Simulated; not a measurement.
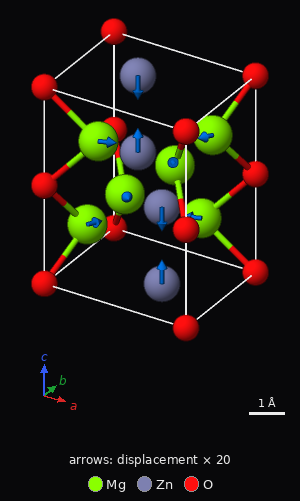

This is a relaxation of crystalline Mg3Zn2O (a generated structure, set up in P6_3/mmc) (coarse preliminary run). The starting structure is drawn; blue arrows show the displacements (the part carried along by the change of the cell is left out), magnified 20 times.

A ball-and-stick model of the cell of the calculation, seen slightly off an axis.

Level of theory: DFT PBE, scalar-relativistic, plane waves, PAW. Settings: plane-wave cutoff 420 eV; k-point mesh 3 × 3 × 4; occupations gaussian; smearing width 0.1 eV; no spin polarisation; cell and atoms relaxed; force threshold 0.04 eV/Å; at most 70 steps.

### What happened in the run?

The largest moves relative to the cell, 0.037 Å, are those of Zn atoms. By element the largest moves are Zn 0.037 Å, Mg 0.029 Å. O stays in place. The volume changes by −2.0 %, with a = b 6.239 → 6.068 Å (−2.7 %), c 5.922 → 6.133 Å (+3.6 %). Some distances before and after: Mg–O 2.219 → 2.243 Å, Zn–Zn 2.302 → 2.309 Å. Bond angles that change, for instance: O–Mg–O 83.7° → 86.3°. The space group stays P6_3/mmc (No. 194). The energy falls by 0.153 eV per cell of the calculation in 4 accepted moves (7 points after the start). The largest force component goes from 0.1 to 0.0029 eV/Å. The pressure goes from −0.16 to 0.01 GPa. The line search rejected the trial step at point 3 of the run, counted from 0. The SCF was repeated twice at an unchanged geometry on a basis and grid sized afresh for the cell, which shifted the energy by 1.2 meV per cell of the calculation at most. Cost: 2.2 min on 1 thread of Intel(R) Xeon(R) Processor @ 2.50GHz (Skylake/Cascade Lake), with other jobs on the host, peak memory 0.52 GiB.

Limits of the set-up: without a dispersion correction the spacing of layers or molecules that only dispersion holds together is unreliable.
